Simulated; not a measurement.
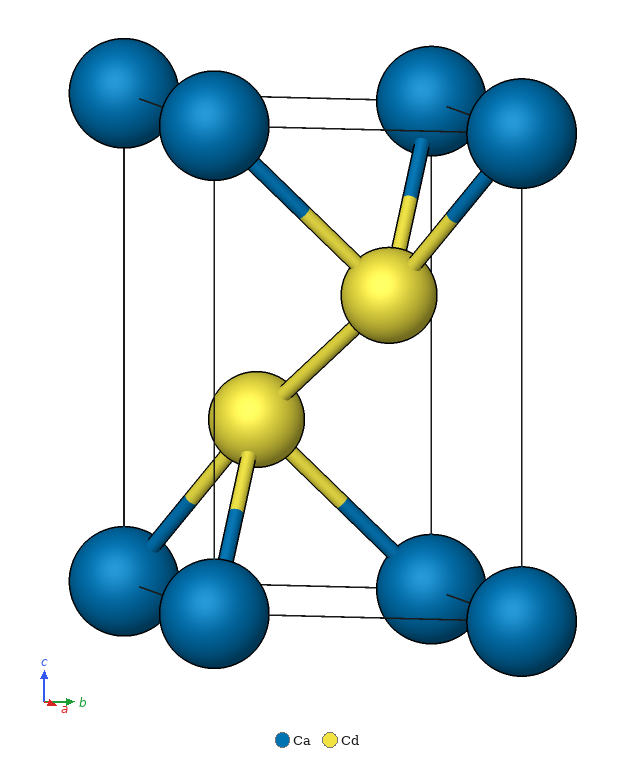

The crystal in a ball-and-stick representation, seen slightly off an axis. Thin lines show the simulation cell, with boundary atoms drawn in all their periodic places.

Method used: unnamed code, DFT, PAW plane waves, r2SCAN. It ran with E_cut = 500 eV, k-mesh 9×9×6, Fermi-Dirac smearing of 0.1 eV, no spin polarisation.

What does a Bader analysis give?

Answer. Ca +1.29 e; Cd -0.64 e.

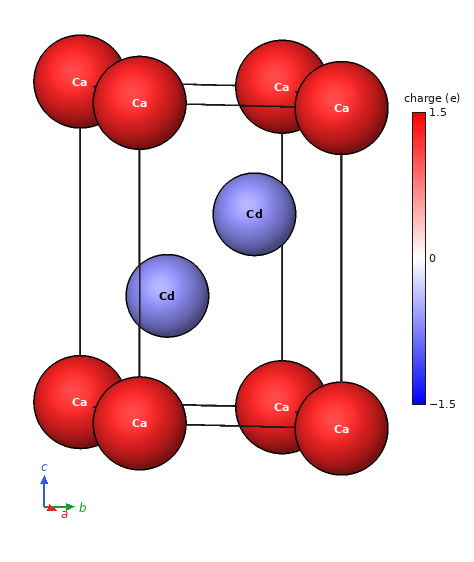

The atoms coloured by those charges.

The starting point was a generated cell, made by putting these elements into a known structure type (the compound may or may not exist in this form). The atoms were relaxed in a fixed cell with DFT, PAW plane waves, r2SCAN.

At this level of theory the cell isn't at rest (compressed, at 5 GPa), so its distances can differ from those at equilibrium, the more so the softer the solid.

Timing: the run behind this (3 atoms in its input) needed 87 s (wall time) on 2 threads of Arm Neoverse V2. Command: `dft run input.yaml --threads 2 --pin off --max-ram 3584MiB --backend cpu --events-out ev --progress --plain --runs-dir out`. The host was shared, and the program was a development build.
